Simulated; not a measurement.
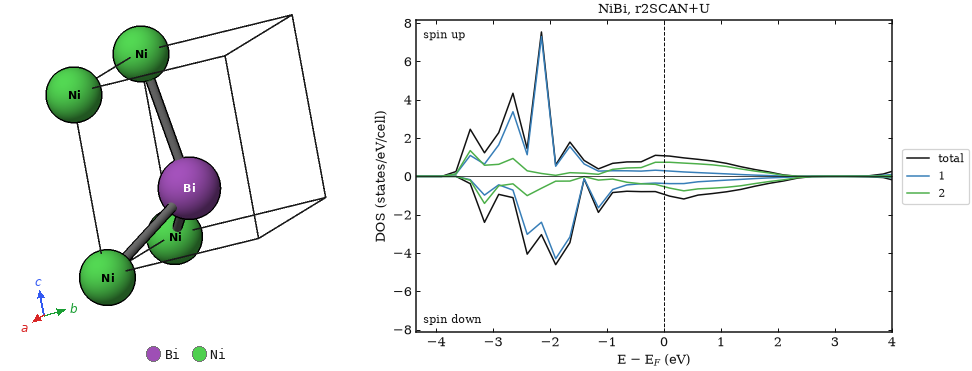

Density of states, beside the structure. Energies are counted from the Fermi level. The partial curves are projected on Löwdin-orthogonalised atomic shells. Spin-down states are drawn negative.

The material is NiBi, space group P1 (No. 1), 2 atoms in the cell.

Level of theory: DFT with r2SCAN, PAW plane waves, Ueff = 5.34 eV on Ni d, spin-polarised, 5×5×5 k mesh, Fermi-Dirac smearing of 0.018 eV.

The numbered curves are projections. Which is which? The candidates: Bi, Ni.

1 is Ni; 2 is Bi.

Metal or insulator, and how many states lie at the Fermi level?

It is a metal. The density of states at the Fermi level is about 2 per eV and cell (mean within 0.25 eV), or 1 per atom.

This magnetic state lies 396 meV an atom above the lowest one found. The structure was built from a prototype or by substitution, so it need not be a known phase. The cell is at −10 GPa in this functional. Spin-orbit coupling is left out, which matters for Bi.

The run behind this (2 atoms in its input) took 94 s of wall time on one thread (processor not recorded). The program was a development build.
